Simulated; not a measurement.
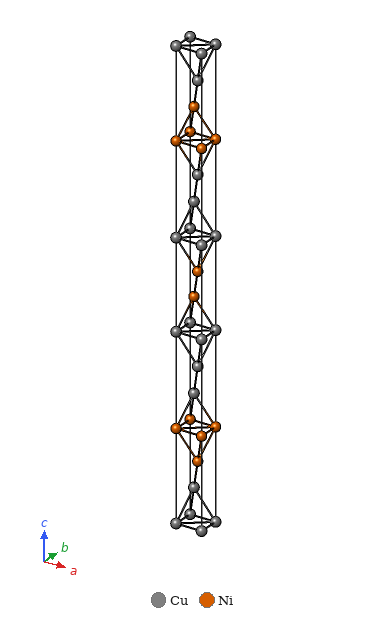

Ball-and-stick representation of a periodic structure, projected slightly off an axis. The lines enclose the conventional unit cell; boundary atoms appear with their images. Cell: a = 2.53 Å, b = 2.53 Å, c = 31.12 Å, α = 90.00°, β = 90.00°, γ = 120.00°.

Origin of the cell: a structure type filled with these elements by a generator (whether the compound takes this form wasn't checked). Earlier steps of the study, as a rule a relaxation of our own, may have changed the cell and positions, so they can lie some per cent off the listed ones. It went into a calculation with the program.

**Give a description of the structure.**

Chemical formula Cu₃Ni₂. It belongs to space group R-3m (No. 166) and has a rhombohedral (trigonal R) lattice. With Z = 3, the cell contains 9 Cu, 6 Ni. The coordination shell of Ni holds nine Ni and three Cu in a cuboctahedral arrangement (about 2.5 Å to Ni, 2.5 Å to Cu). Cu takes two kinds of site: 6c with nine Cu and three Ni in a cuboctahedral arrangement (about 2.5 Å to Cu, 2.5 Å to Ni); 3a with twelve Cu in a cuboctahedral arrangement at about 2.5 Å. The bonds build a three-dimensional framework.

Run with DFT PBE, scalar-relativistic, plane waves, PAW and these settings: plane waves up to 420 eV, k-points about 0.16 Å⁻¹ apart, Gaussian smearing of 0.1 eV, collinear spins.

**Which atoms carry magnetic moments in this run, and how do they order?**

The state reached is ferromagnetic. Sizes: Ni 0.4 μB; net moment 0.8 μB in the run's cell of 5 atoms.

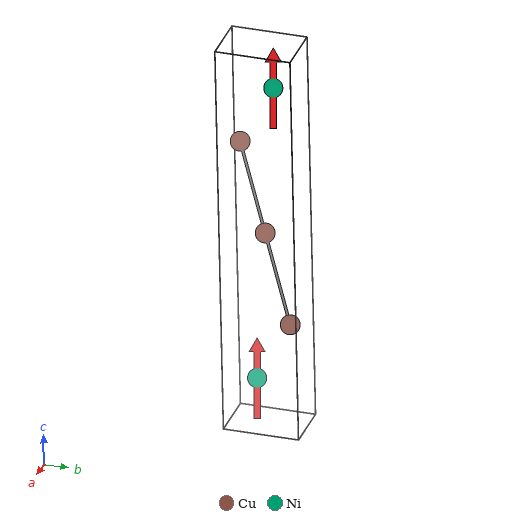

Site moments above 0.25 μB as arrows, small induced ones on non-metal atoms left out (red along the largest or up, blue against, purple across). The run's cell of 5 atoms is drawn in a reduced setting, so axes and origin can differ from the first picture.

**Classify it as metallic or gapped, with the value.**

No gap: in this calculation bands cross the Fermi level.

**Give the Bader charge of each element.**

Cu +0.01 e; Ni -0.02 e.

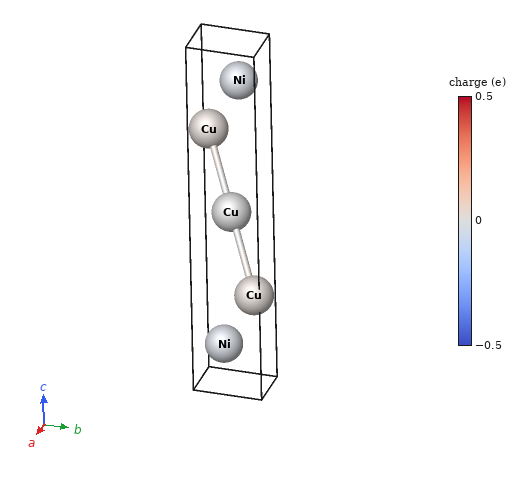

The atoms coloured by those charges. The run's cell of 5 atoms is drawn in a reduced setting, so axes and origin can differ from the first picture.

**Is the structure in equilibrium?**

Yes. All forces vanish to within 0.01 eV/Å. The pressure is 0.0 GPa, close to zero.

Cost: a run of the calculation behind this (5 atoms in its input, 2 SCF iterations) needed 2.7 min (wall time) on 4 threads of Arm Neoverse V2, with a peak memory of 2.8 GiB. Command: `dft run input.yaml --threads 4 --pin off --max-ram 8192MiB --backend cpu --events-out ev --progress --plain --runs-dir out`. The host was shared with other jobs. The program was a development build.
